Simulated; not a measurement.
A series of calculations on BP

**1. Vibrations**

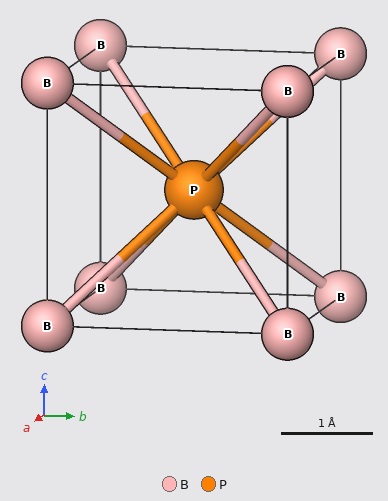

Phonons of solid BP (a generated structure) at a fixed volume, at the zone centre. Style: ball-and-stick. Shown: the cell of the calculation, slightly off an axis.

The calculation used DFT LDA, scalar-relativistic, plane waves, PAW.

The input:
```yaml
crystal:
  lattice:
    - [2.7202, 0.0, 0.0]
    - [0.0, 2.7202, 0.0]
    - [0.0, 0.0, 2.7202]
  atoms:
    - { symbol: B, position: [0.0, 0.0, 0.0] }
    - { symbol: P, position: [0.5, 0.5, 0.5] }
basis:
  ecutwfc: 420
kpoints:
  mp_grid: { grid: [16, 16, 16] }
hamiltonian:
  xc: lda
scf:
  occupations: { method: fermi_dirac, width: 0.15 }
output:
  eigenvalues: true
phonons:
  method: dfpt
  eigenvectors: true
```

Run as
```bash
dft run input.yaml --threads 1 --pin off --max-ram 2560MiB --backend cpu --events-out ev --progress --plain --runs-dir out
```

The frequencies depend somewhat on the k-mesh and the smearing.

List the optical modes.

Answer. The calculation's cell holds 2 atoms, so there are 3 optical modes, in 1 level. The optical modes span T₁u. One level is unstable (imaginary frequency).

```
level  symmetry  frequency (cm⁻¹)         activity
    1       T₁u              261i  infrared-active
```

In this calculation the crystal has no gap, so free carriers would screen its infrared response.

The modes drawn as arrows (one member of each degenerate set):

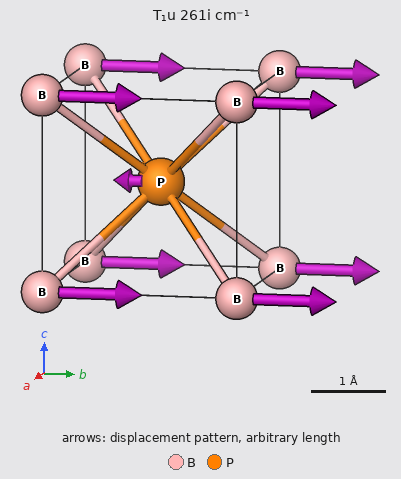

**2. Softest mode**

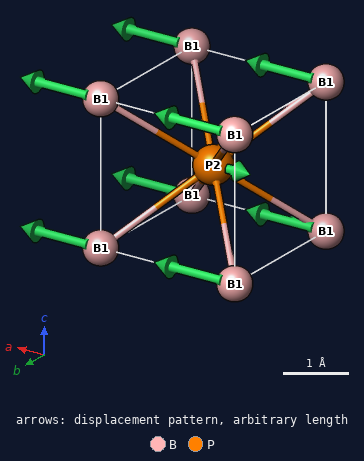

The lowest optical mode of solid BP (a generated structure) at a fixed volume, space group Pm-3m (No. 221), at the zone centre. The green arrows are the displacements of the atoms (eigenvector over the root of the mass), of arbitrary overall length and sign. Style: ball-and-stick. Shown: the cell of the calculation, from a free direction.

Level of theory: DFT LDA, scalar-relativistic, plane waves, PAW.

The input:
```yaml
crystal:
  lattice:
    - [2.5219, 0.0, 0.0]
    - [0.0, 2.5219, 0.0]
    - [0.0, 0.0, 2.5219]
  atoms:
    - { symbol: B, position: [0.0, 0.0, 0.0] }
    - { symbol: P, position: [0.5, 0.5, 0.5] }
basis:
  ecutwfc: 420
kpoints:
  mp_grid: { grid: [16, 16, 16] }
hamiltonian:
  xc: lda
scf:
  occupations: { method: fermi_dirac, width: 0.15 }
output:
  eigenvalues: true
phonons:
  method: dfpt
  eigenvectors: true
```

Run as
```bash
dft run input.yaml --threads 1 --pin off --max-ram 2560MiB --backend cpu --events-out ev --progress --plain --runs-dir out
```

The frequencies depend somewhat on the k-mesh and the smearing.

Is this crystal at a minimum with respect to the drawn distortion?

Answer. Yes: this softest mode has a real frequency, and so have all others here. That speaks for this wave vector alone: the rest of the zone isn't judged here. This is the T₁u mode (triply degenerate; one member of the set is drawn) at 28.3 meV, the only optical level, infrared-active by symmetry. The B sublattice moves against the P sublattice, along a; the kinetic energy is shared as B 74 %, P 26 %. In this calculation the crystal has no gap, so free carriers would screen its infrared response.

**3. Softest mode**

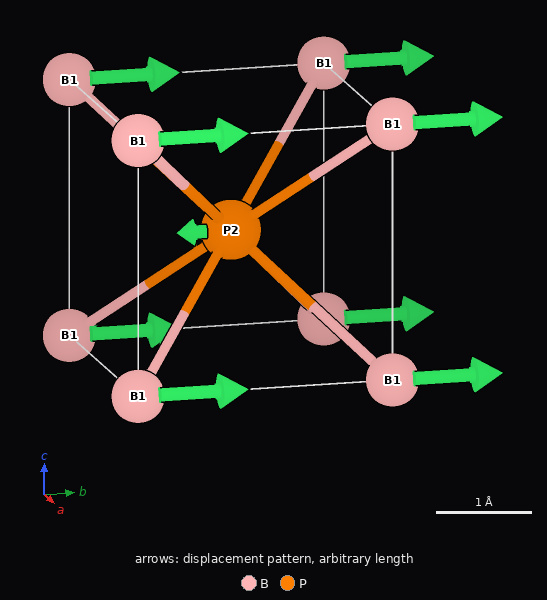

The lowest optical mode of crystalline BP (a generated structure) at a fixed volume, space group Pm-3m (No. 221), at the zone centre. The green arrows give the relative displacements of the atoms. A ball-and-stick model of the cell of the calculation, seen slightly off an axis.

The calculation used DFT LDA, scalar-relativistic, plane waves, PAW.

Input file:
```yaml
crystal:
  lattice:
    - [2.774, 0.0, 0.0]
    - [0.0, 2.774, 0.0]
    - [0.0, 0.0, 2.774]
  atoms:
    - { symbol: B, position: [0.0, 0.0, 0.0] }
    - { symbol: P, position: [0.5, 0.5, 0.5] }
basis:
  ecutwfc: 420
kpoints:
  mp_grid: { grid: [16, 16, 16] }
hamiltonian:
  xc: lda
scf:
  occupations: { method: fermi_dirac, width: 0.15 }
output:
  eigenvalues: true
phonons:
  method: dfpt
  eigenvectors: true
```

Launched with:
```bash
dft run input.yaml --threads 1 --pin off --max-ram 2560MiB --backend cpu --events-out ev --progress --plain --runs-dir out
```

The frequencies depend somewhat on the k-mesh and the smearing.

> Is the structure stable against all modes at this point?

No. This is the T₁u mode (triply degenerate; one member of the set is drawn) at 292i cm⁻¹, the only optical level, infrared-active by symmetry. The B sublattice moves against the P sublattice, along b; the kinetic energy is shared as B 74 %, P 26 %. In this calculation the crystal has no gap, so free carriers would screen its infrared response. The frequency is imaginary, so the structure is unstable against this distortion. Freezing in the drawn pattern lowers the space group from Pm-3m to P4mm (No. 99).

Timing: 3 timed runs behind this (LDA phonon) needed 29 to 34 s of wall time each, on one thread of Intel Xeon at 2.5 GHz (Skylake/Cascade Lake). The hosts were shared with other jobs. The program was a development build.
